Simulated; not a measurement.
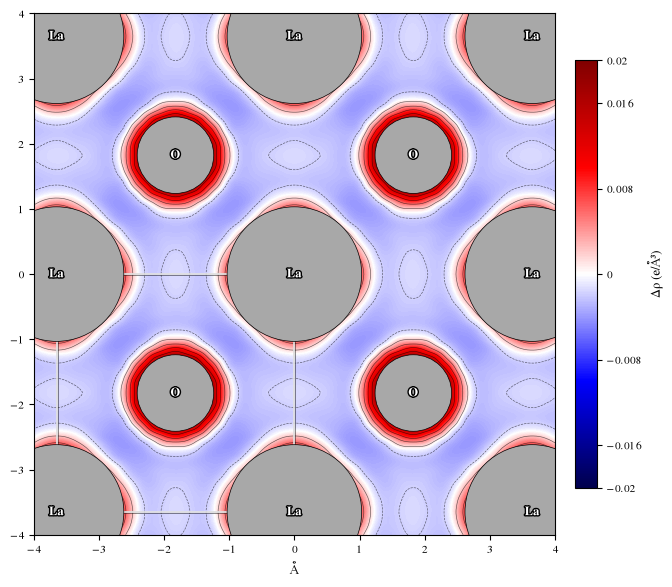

LaO. Difference of the valence pseudo-densities of two functionals at the same geometry, on the (011) plane of the calculation cell: PBE less LDA.

Space group Fm-3m; a structure generated by program, which may or may not match a known phase; computed without spin polarisation.

Both computed with an electronic-structure code (plane waves, PAW), on the same k-point mesh. Grey discs cover the atomic cores.

```yaml
crystal:
  lattice:
    - [0.00000, 2.58149, 2.58149]
    - [2.58149, 0.00000, 2.58149]
    - [2.58149, 2.58149, 0.00000]
  atoms:
    - { symbol: La, position: [0.50000, 0.50000, 0.50000] }
    - { symbol: O, position: [0.00000, 0.00000, 0.00000] }
```

### What does the difference map show?

Against LDA, PBE gives more density around O (+0.006 e/Å³ on average at 0.7 Å from the nucleus).

Timing: of two timed runs behind this (inputs of 2 atoms), the shorter took 35 s of wall time and the longer 40 s, on one thread of Intel Xeon at 2.5 GHz (Skylake/Cascade Lake). The hosts were shared, so the times are rough. The program was a development build.
